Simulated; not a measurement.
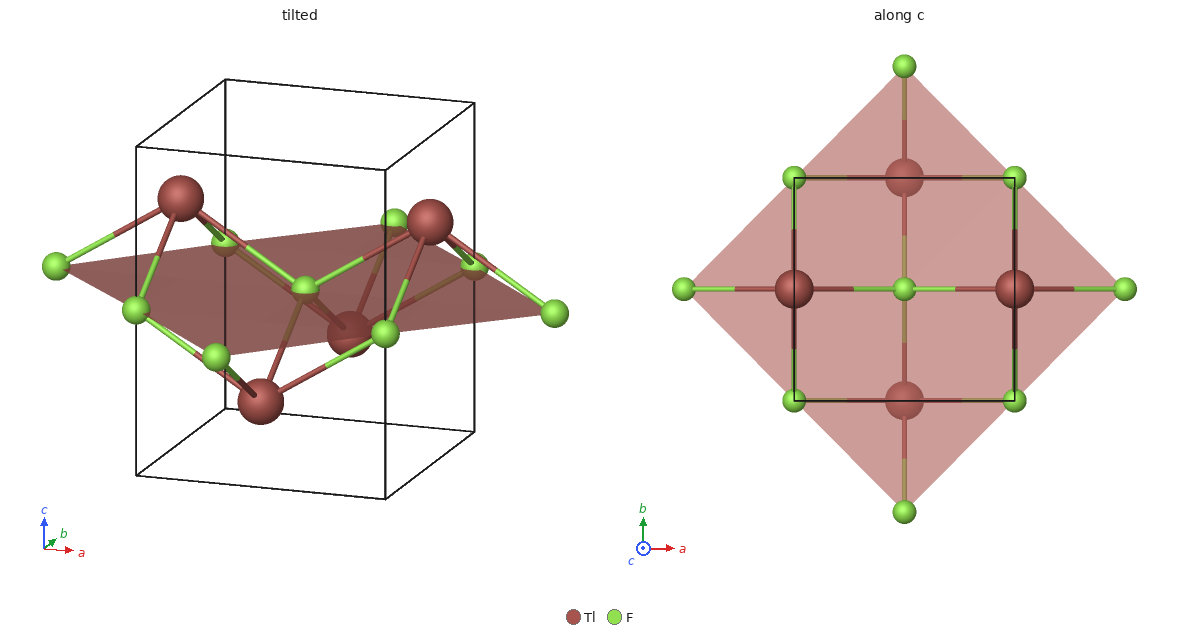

A polyhedral picture of a crystal structure, seen slightly off an axis and along the c axis. The unit cell is outlined; an atom on or near a face, edge or corner is repeated at each equivalent position. A few atoms beyond the faces are included.

TlF, a = 4.38 Å, b = 4.42 Å, c = 5.65 Å, α = 90.00°, β = 90.00°, γ = 90.00°.

Level of theory and settings: DFT r2SCAN, scalar-relativistic, plane waves, PAW, a basis cut at 500 eV, k-grid 6×6×4, Gaussian smearing of 0.02 eV, no spin polarisation.

Question: Does it come out as a metal, or with a gap?

Answer: An insulator at this level, with a gap of 3.59 eV, indirect; the smallest direct gap is 4.12 eV.

Provenance: a structure type filled with these elements by a generator (whether the compound takes this form wasn't checked). Earlier steps of the study may have refined or changed the cell and positions. It was run through an electronic-structure code as a DFT input.

Run time: the run behind this (4 atoms in its input, 2 SCF iterations) needed 77 s of wall time on one thread of Arm Neoverse N1, with a peak memory of 0.54 GiB. The host was shared, so the time is rough. The program was a development build.
